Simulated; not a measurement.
Consider KTaO2.

Input file:

```
crystal:
  lattice:
    - [6.1841658716, 0.0, 0.0]
    - [-3.0920829358, 5.355644746, 0.0]
    - [0.0, 0.0, 5.1113155442]
  atoms:
    - { symbol: K, position: [0.6666666667, 0.3333333333, 0.5] }
    - { symbol: Ta, position: [0.3333333333, 0.6666666667, 0.5], spin: 0.6 }
    - { symbol: O, position: [0.3333333333, 0.6666666667, 0.867553257] }
    - { symbol: O, position: [0.3333333333, 0.6666666667, 0.132446743] }
basis:
  ecutwfc: 420
kpoints:
  mp_grid: { grid: [12, 12, 10] }
hamiltonian:
  xc: pbe
scf:
  occupations: { method: gaussian, width: 0.1 }
output:
  forces: true
  stress: true
  eigenvalues: true
  populations: true
  write_density: true
  write_potential: true
  elf: true
  volumetric_format: npy
magnetization:
  spin_polarized: true
relax:
  adjacent_minimum: "off"
  f_tol: 0.01
  max_steps: 80
  cell: { stress_tol: 0.05 }
```

Command:

```sh
dft run input.yaml --threads 1 --pin off --max-ram 2560MiB --backend cpu --events-out ev --progress --plain --runs-dir out
```

Below, planes, directions and counts refer to the conventional cell (a = 6.29 Å, b = 6.29 Å, c = 5.12 Å, α = 90.00°, β = 90.00°, γ = 120.00°).

The fields are those of the run's last geometry, not of the input's.

Space group P-6m2; a structure generated by program, which may or may not match a known phase; spin-polarised.

Level of theory: DFT PBE, scalar-relativistic, plane waves, PAW.

Predict the valence pseudo-density, electron localisation function and spin density between the atoms.

Answer. Ta–O (1.88 Å): the density is about 1.1 e/Å³ at the midpoint, with its minimum of 0.94 e/Å³ about 1.0 Å from Ta; the ELF peaks at about 0.70 in the valence shell of O, 0.5 Å from its nucleus, and drops to about 0.15 between the two atoms (no localised pair shows between them).
K–O (4.09 Å): ρ at the midpoint is about 0.04 e/Å³; the ELF is about 0.25 at the midpoint and 0.05 at its lowest between the atoms: no shared electron pair shows on this line.
The largest spin moments sit on Ta: +0.6 μB in one cell of 4 atoms, with smaller moments on other sites: K (up to +0.06 μB): parallel main moments, as they must be, since the calculation's own cell holds one magnetic site. The cell of the calculation (4 atoms) carries 2.0 μB of net spin moment.

Does the calculation give a band gap?

Answer. It is gapped, with a Kohn–Sham gap of 0.59 eV on the k-point mesh (the band edges may lie off the mesh, which would make the gap smaller).

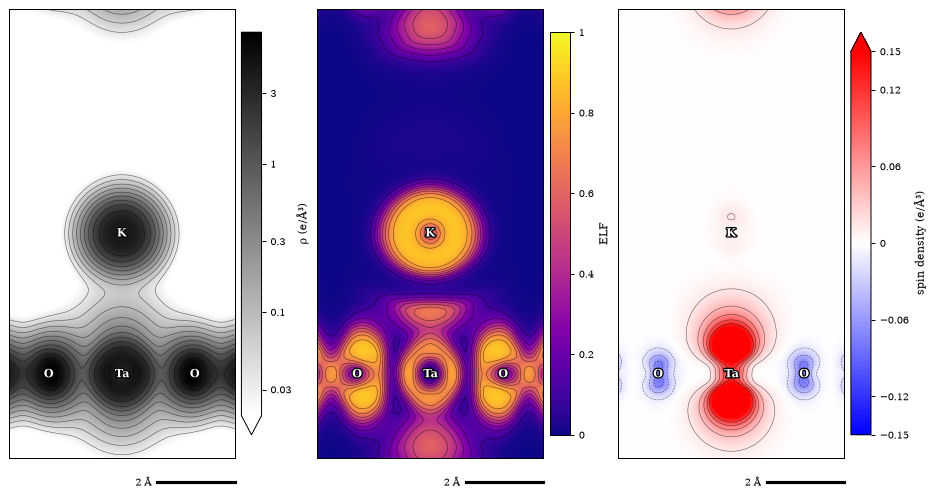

Computed valence pseudo-density, electron localisation function and spin density on the (110) plane of the conventional cell, in this order. 

Core electrons are frozen (PAW), and the valence fields are smoothed inside the atomic spheres.

The PBE cell relaxation behind this (4 atoms in its input) needed 24 min of wall time on one thread of Intel Xeon at 2.5 GHz (Skylake/Cascade Lake), with a peak memory of 0.97 GiB. The host was shared, so the time is rough. The program was a development build.
